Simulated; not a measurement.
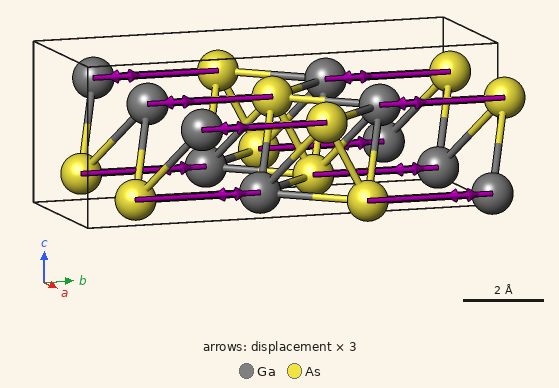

A relaxation of crystalline GaAs (built on the CrB type) (coarse preliminary run). The starting structure is drawn; purple arrows show the displacements (the part carried along by the change of the cell is left out), magnified 3 times.

Style: ball-and-stick. Shown: the conventional cell (2 times the calculation's cell), repeated 2 × 1 × 1 with one cell outlined, slightly off an axis. Lengths and directions refer to the drawn axes.

Case: CrB type (Cmcm, No. 63).

Theory: DFT r2SCAN, scalar-relativistic, plane waves, PAW. (plane-wave cutoff 500 eV; k-point mesh 4 × 4 × 4; occupations gaussian; smearing width 0.1 eV; no spin polarisation; cell and atoms relaxed; force threshold 0.04 eV/Å; at most 70 steps)

Atoms of which element are displaced furthest, and by how much?

Answer. Arsenic: up to 1.00 Å, against 0.42 Å for gallium.

Describe the change and its energy.

Answer. The largest moves relative to the cell, 1.00 Å, are those of As atoms. By element the largest moves are As 1.00 Å, Ga 0.42 Å. Cell: a 4.159 → 4.102 Å (−1.4 %), b 10.975 → 13.266 Å (+20.9 %), c 4.131 → 3.154 Å (−23.6 %). Volume −9.0 %. Among the contacts that change: As–Ga 2.992 → 4.515 Å, As–As 2.339 → 3.678 Å, As–As 4.131 → 3.154 Å, As–Ga 3.336 → 2.610 Å. Near contacts open, among them: As–As (2.34 → 3.68 Å). The space group stays Cmcm (No. 63). Over 13 accepted moves (16 points after the start) the energy falls by 440 meV per atom. The largest force component goes from 2.6 to 0.012 eV/Å. The pressure goes from 3.95 to 0.06 GPa. The line search rejected the trial steps at points 4, 12 of the run, counted from 0. At 1 point the geometry stayed and the basis and grid were re-selected for the new cell (energy shift of 0.8 meV per atom at most each time).

Limits of the set-up: the k-point mesh may be coarse for a cell with partly filled bands.

A run of the r2SCAN cell relaxation behind this (4 atoms in its input) took 4.9 min on one thread of Arm Neoverse V2, with a peak memory of 0.72 GiB. The command was `dft run input.yaml --threads 1 --pin off --max-ram 3072MiB --backend cpu --events-out ev --progress --plain --runs-dir out`. The host was shared with other jobs. The program was a development build.
